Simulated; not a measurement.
**Ru: a changed input and its effect**

System: Ru (1 atom in the cell).
Method of run 1: DFT, PBEsol, plane waves (420 eV) with PAW, scalar-relativistic, no spin polarisation.

Text and figures count atoms from 1; the logs count them from 0 in places.

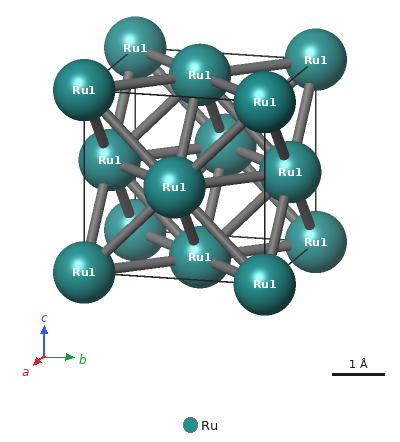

Fig. 1: The input geometry (ball-and-stick view of the cell 4 times as large as that of the calculation, set on its symmetry axes, seen slightly off an axis; atoms are numbered from 1 in the order of the input). Near neighbours in the crystal (not all of them lie inside the picture): Ru has 12 Ru at 2.55 Å.

**Input, run 1**
```yaml
crystal:
  lattice:
    - [0.0, 1.8063706559, 1.8063706559]
    - [1.8063706559, 0.0, 1.8063706559]
    - [1.8063706559, 1.8063706559, 0.0]
  atoms:
    - { symbol: Ru, position: [0.0, 0.0, 0.0] }
hamiltonian:
  xc: pbesol
  pseudopotentials:
    kind: paw
    paw:
      Ru: "pseudopotentials/Ru.paw"
basis:
  ecutwfc: 420
  fft_grid_basis: typed
kpoints:
  mp_grid: { grid: [16, 16, 16], shift: [0, 0, 0] }
magnetization:
  spin_polarized: false
scf:
  occupations: { method: fermi_dirac, width: 0.1 }
  lower_state_search: "off"
output:
  stress: true
```

Hardware: 2 threads of an x86-64 CPU, shared host.

**Output, shortened to warnings, some set-up lines, iterations and results (run 1)**
```
Warning: [file] the record states the generating functional pbe (its physics header spells it `PBE`), which answers neither for hamiltonian.xc's functional nor for the pbesol family's — results may be inconsistent (PPs are generated against a specific XC)
Basis set: ecut = 420 eV, 259 PW (Γ)
Symmetry: 48 space group operations
k-points: 145 of 4096
Initial density: superposition of atomic densities (neutral atoms: chi_scale 0, normalization atom), corrected by the library's trained network
[...]
SCF iter   1: F=—  HF=-5816.147234 eV  |F-HF|=—  |Δ(HF+E_count)|=         —  Δρ=1.18e-2  dr2=1.17e-2  ethr=1.77e-3  ⟨swp⟩=5.1  Hψ=9710  notcnv=0
SCF iter   2: F=—  HF=-5816.142147 eV  |F-HF|=—  |Δ(HF+E_count)|=   5.09e-3  Δρ=2.90e-3  dr2=2.37e-4  ethr=7.29e-5  ⟨swp⟩=2.9  Hψ=4346  notcnv=0
SCF iter   3: F=—  HF=-5816.142129 eV  |F-HF|=—  |Δ(HF+E_count)|=   1.82e-5  Δρ=1.42e-3  dr2=3.89e-5  ethr=1.48e-6  ⟨swp⟩=2.8  Hψ=2981  notcnv=0
SCF iter   4: F=—  HF=-5816.142149 eV  |F-HF|=—  |Δ(HF+E_count)|=   2.00e-5  Δρ=1.17e-4  dr2=5.67e-7  ethr=2.43e-7  ⟨swp⟩=2.0  Hψ=1906  notcnv=0
SCF iter   5: F=-5816.142149 eV  HF=-5816.142149 eV  |F-HF|=7.59e-9  |Δ(HF+E_count)|=   4.16e-7  Δρ=1.12e-5  dr2=1.06e-8  ethr=3.54e-9  ⟨swp⟩=2.0  Hψ=2908  notcnv=0
SCF iter   6: F=-5816.142149 eV  HF=-5816.142149 eV  |F-HF|=5.00e-11  |Δ(HF+E_count)|=   3.06e-9  Δρ=1.08e-6  dr2=7.69e-11  ethr=6.66e-11  ⟨swp⟩=2.0  Hψ=5504  notcnv=0
SCF 1 converged in 6 iterations: F = -5816.142149 eV  dr2 = 7.69e-11
SCF converged after 6 iterations
Free energy (F): -5816.142149 eV
Harris-Foulkes:  -5816.142149 eV  (|F-HF|=5.00e-11)
Internal energy: -5816.112791 eV  (E = F + TS)
E sigma→0 (E₀):  -5816.127470 eV
Entropy (-TS):   -0.029358 eV (-29.358 meV/atom)
Fermi energy:    27.679081 eV
--- Per-component energies (eV) ---
  E_band       = 7.843729
  E_kinetic    = 521.375905
  E_local      = -1110.740015  (includes V_loc(G=0)·N_el)
  E_nonlocal   = 345.886387
  E_hartree    = 358.343587
  E_xc         = -192.034127
  E_vxc        = -242.088661  (∫ρ·V_xc dr)
  E_paw        = -3400.084757  (= ΣΔE_a)
  E_vpaw       = -223.277195  (= ΣTr[D̂ρ^β])
  E_aug_tail   = -0.000191  (compensation charges beyond the density's cutoff)
  E_ewald      = -2339.112876
  E_core_change = 0.253296  (= ΣΔE_core)
  E_smearing   = -0.029358  (= −TS)
  E_closure    = 0.000000  (closes the sum)
  Σ components = -5816.142149   (vs F -5816.142149, Δ=0.00e0)
--- Stress (GPa, compression-positive) ---
       58.543874      -0.000000       0.000000
       -0.000000      58.543874      -0.000000
        0.000000      -0.000000      58.543874
  P = ⅓ Tr σ = 58.5439 GPa (585.439 kbar)
```

For run 2 the input was changed thus:
```diff
-    - [0.0, 1.8063706559, 1.8063706559]
-    - [1.8063706559, 0.0, 1.8063706559]
-    - [1.8063706559, 1.8063706559, 0.0]
+    - [0.0, 1.9339885449, 1.9339885449]
+    - [1.9339885449, 0.0, 1.9339885449]
+    - [1.9339885449, 1.9339885449, 0.0]
```

Predict how the results change.

With the same functional and potentials, run 2 lies 180.8 meV per atom lower. The pressure goes from 58.54 to −21.76 GPa. The volume per atom goes from 11.79 to 14.47 Å³. The number of SCF iterations is the same. The plane waves at Γ go from 259 to 283.

**Output, shortened to warnings, some set-up lines, iterations and results (run 2)**
```
Warning: [file] the record states the generating functional pbe (its physics header spells it `PBE`), which answers neither for hamiltonian.xc's functional nor for the pbesol family's — results may be inconsistent (PPs are generated against a specific XC)
Basis set: ecut = 420 eV, 283 PW (Γ)
Symmetry: 48 space group operations
k-points: 145 of 4096
Initial density: superposition of atomic densities (neutral atoms: chi_scale 0, normalization atom), corrected by the library's trained network
[...]
SCF iter   1: F=—  HF=-5816.325389 eV  |F-HF|=—  |Δ(HF+E_count)|=         —  Δρ=9.16e-3  dr2=6.88e-3  ethr=1.77e-3  ⟨swp⟩=5.0  Hψ=9763  notcnv=0
SCF iter   2: F=—  HF=-5816.322948 eV  |F-HF|=—  |Δ(HF+E_count)|=   2.44e-3  Δρ=3.18e-3  dr2=4.55e-4  ethr=4.30e-5  ⟨swp⟩=2.1  Hψ=4176  notcnv=0
SCF iter   3: F=—  HF=-5816.322923 eV  |F-HF|=—  |Δ(HF+E_count)|=   2.53e-5  Δρ=1.58e-3  dr2=6.70e-5  ethr=2.84e-6  ⟨swp⟩=2.5  Hψ=2729  notcnv=0
SCF iter   4: F=—  HF=-5816.322955 eV  |F-HF|=—  |Δ(HF+E_count)|=   3.21e-5  Δρ=2.80e-4  dr2=1.91e-6  ethr=4.19e-7  ⟨swp⟩=2.0  Hψ=2164  notcnv=0
SCF iter   5: F=-5816.322957 eV  HF=-5816.322957 eV  |F-HF|=1.28e-8  |Δ(HF+E_count)|=   2.06e-6  Δρ=3.12e-5  dr2=3.78e-8  ethr=1.19e-8  ⟨swp⟩=2.8  Hψ=2642  notcnv=0
SCF iter   6: F=-5816.322957 eV  HF=-5816.322957 eV  |F-HF|=4.84e-10  |Δ(HF+E_count)|=   2.30e-8  Δρ=3.25e-6  dr2=9.72e-10  ethr=2.36e-10  ⟨swp⟩=2.1  Hψ=6286  notcnv=0
SCF 1 converged in 6 iterations: F = -5816.322957 eV  dr2 = 9.72e-10
SCF converged after 6 iterations
Free energy (F): -5816.322957 eV
Harris-Foulkes:  -5816.322957 eV  (|F-HF|=4.84e-10)
Internal energy: -5816.283306 eV  (E = F + TS)
E sigma→0 (E₀):  -5816.303131 eV
Entropy (-TS):   -0.039651 eV (-39.651 meV/atom)
Fermi energy:    21.542257 eV
--- Per-component energies (eV) ---
  E_band       = -80.296695
  E_kinetic    = 511.489091
  E_local      = -1323.477480  (includes V_loc(G=0)·N_el)
  E_nonlocal   = 344.685462
  E_hartree    = 423.268550
  E_xc         = -188.463276
  E_vxc        = -237.335199  (∫ρ·V_xc dr)
  E_paw        = -3399.276670  (= ΣΔE_a)
  E_vpaw       = -222.196744  (= ΣTr[D̂ρ^β])
  E_aug_tail   = -0.000186  (compensation charges beyond the density's cutoff)
  E_ewald      = -2184.762092
  E_core_change = 0.253296  (= ΣΔE_core)
  E_smearing   = -0.039651  (= −TS)
  E_closure    = 0.000000  (closes the sum)
  Σ components = -5816.322957   (vs F -5816.322957, Δ=0.00e0)
--- Stress (GPa, compression-positive) ---
      -21.757480       0.000000       0.000000
       -0.000000     -21.757480       0.000000
       -0.000000      -0.000000     -21.757480
  P = ⅓ Tr σ = -21.7575 GPa (-217.575 kbar)
```

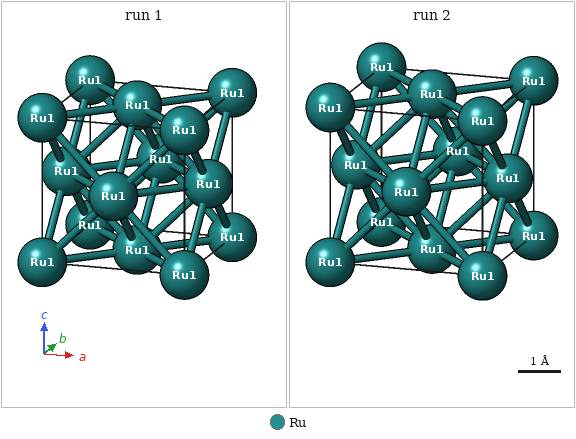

Fig. 2: The two input geometries at one scale (ball-and-stick view of the cell 4 times as large as that of the calculation, set on its symmetry axes, seen slightly off an axis). No atom moves by more than 0.005 Å relative to the cell. The volume changes by +22.7 %, with a = b = c 3.613 → 3.868 Å (+7.1 %). Among the contacts that change: Ru1–Ru1 2.555 → 2.735 Å.

**The two runs side by side**

| quantity | run 1 | run 2 |
| --- | --- | --- |
| outcome | converged | converged |
| free energy per atom (eV) | −5816.1421 | −5816.3230 |
| energy per atom, smearing taken to zero (eV) | −5816.1275 | −5816.3031 |
| pressure (GPa) | 58.54 | −21.76 |
| volume per atom (Å³) | 11.79 | 14.47 |
| SCF iterations | 6 | 6 |
| irreducible k-points | 145 | 145 |
| plane waves at Γ | 259 | 283 |
| wall time (shared host) | 0.56 s | 0.63 s |

For both runs: Warnings: the PAW datasets were made with another functional. For run 1: The cell is under a pressure of 59 GPa at this level, so it is not at its volume of zero pressure. For run 2: The cell is under a tension of 22 GPa at this level, so it is not at its volume of zero pressure.
